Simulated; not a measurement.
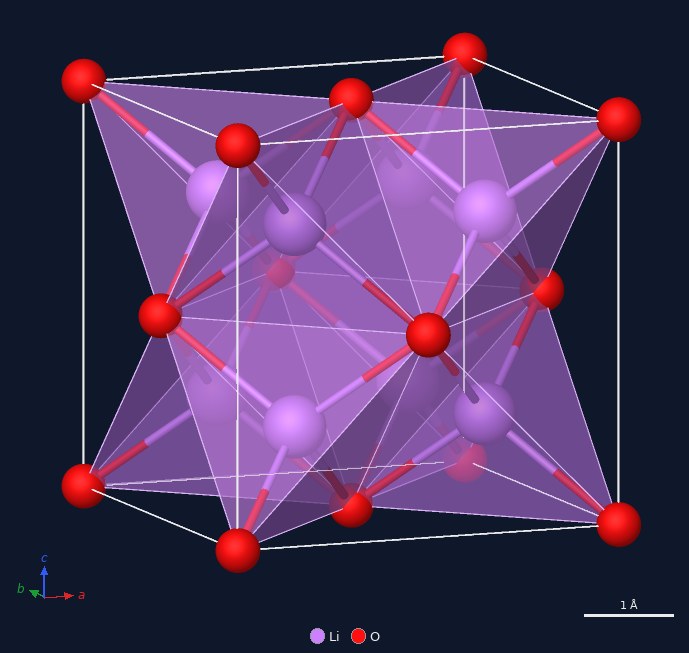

Structure drawing (polyhedral), viewed slightly off an axis. The box is the conventional unit cell; atoms on or close to its faces, edges and corners are drawn wherever they repeat.

Li$_{2}$O, antifluorite, space group Fm-3m (No. 225), a = 4.626 Å, b = 4.626 Å, c = 4.626 Å, α = 90.00°, β = 90.00°, γ = 90.00°. Source of the structure: a structure type filled with these elements by a generator (whether the compound takes this form wasn't checked). Earlier steps of the study may have refined or changed the cell and positions. A calculation with the program used it as input.

This one geometry was computed with an electronic-structure code (DFT, plane waves, PAW) at three levels of theory: r2SCAN, HSE06 and PBE.

Question: Which level gives the highest pressure at this volume, and what does that say about its equilibrium volume?

Answer: Highest: PBE (0.0 GPa), which points to the largest equilibrium volume. Lowest, with the smallest volume: r2SCAN (-2.8 GPa) and HSE06 (-3.2 GPa). Levels within 0.5 GPa of each other can't be told apart.

Question: How does the band gap change with the level of theory?

Answer: PBE: a gap of 4.98 eV, indirect; r2SCAN: a gap of 5.69 eV, indirect; HSE06: a gap of 6.57 eV, indirect.

Question: Collect the results in a table.

Answer:
| level | cutoff (eV) | k-mesh of the run's cell | gap (eV) | pressure (GPa) |
| --- | --- | --- | --- | --- |
| r2SCAN | 500 | 8×8×8 | 5.69 | -2.8 |
| HSE06 | 420 | 6×6×6 | 6.57 | -3.2 |
| PBE | 420 | 8×8×8 | 4.98 | 0.0 |

Gaps are taken on the k-mesh, the band path or extra points of each run.

Wall time of the runs with 3 atoms in the input: PBE single point, 15 s; r2SCAN single point, 16 s; HSE06 single point, 87 s. They ran on one thread of Arm Neoverse V2. Launch command: `dft run input.yaml --threads 1 --pin off --max-ram 2048MiB --backend cpu --events-out ev --progress --plain --runs-dir out`. The times give a sense of scale, and aren't a controlled comparison. The hosts were shared, and the program was a development build.
